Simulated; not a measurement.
System: Zn2SeS (ordered alloy on zincblende lattice), space group R3m, 4 atoms in the primitive cell, relaxed with r2SCAN; a = 3.908 Å, c = 19.162 Å (hexagonal axes). Starting point: r2SCAN, built-in PAW set, no spin polarisation, no spin-orbit coupling, 4×4×4 k mesh, 500 eV cutoff, fixed occupations. Many-body step: G0W0 with empty bands 137, screening cutoff 80 eV and frequency treatment contour deformation.

In r2SCAN the smallest gap over these k points is 2.03 eV, with direct gaps of 2.03 eV at Γ, 3.43 eV at Z and 4.17 eV at F.

Question: What does G0W0 give?

Answer: Over the k points that were corrected, the smallest gap goes from 2.03 eV in r2SCAN (direct at Γ) to 2.89 eV in G0W0 (direct at Γ), a change of +0.86 eV (+43 %). Counted from the valence top, the lowest empty level moves by +0.86 eV at Γ, +0.96 eV at Z and +0.86 eV at F; over the 6 points that were corrected the shifts run from +0.86 to +0.96 eV: a spread of 0.10 eV on a mean of 0.90 eV, so one scissor shift describes this level well. Down to 2.0 eV under the top, the filled levels drop by about 0.05 eV more for each eV of depth, so the valence band is stretched by about 5 %.

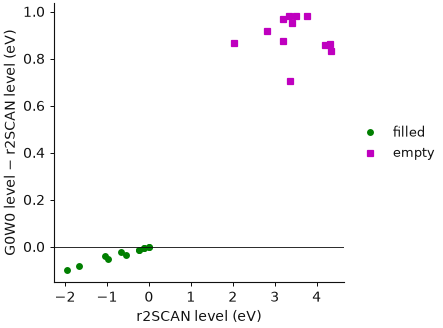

Change of each level from r2SCAN to G0W0 against its r2SCAN energy, both sets counted from their own valence top.

| k point | r2SCAN direct gap (eV) | G0W0 direct gap (eV) |
| --- | --- | --- |
| Γ | 2.03 | 2.89 |
| Z | 3.43 | 4.41 |
| F | 4.17 | 5.09 |

The k mesh is coarse (spacing up to 0.47 Å⁻¹), so the values aren't converged. The filled d shell of Zn makes such GW gaps lie low. Spin-orbit coupling is left out, which matters for Se. The PAW data sets were made with another functional. The cell was built by a generator and needn't be a form met in nature. Bands, cutoffs and mesh are finite, so these values aren't at the basis limit.

Cost: the run behind this (4 atoms in its input) took 2.1 min of wall time on 2 threads of Arm Neoverse V1, with a peak memory of 0.91 GiB. Command: `dft run input.yaml --threads 2 --pin off --max-ram 3686MiB --backend cpu --events-out ev --progress --plain --runs-dir out`. The host was shared, so the time is rough. The program was a development build.
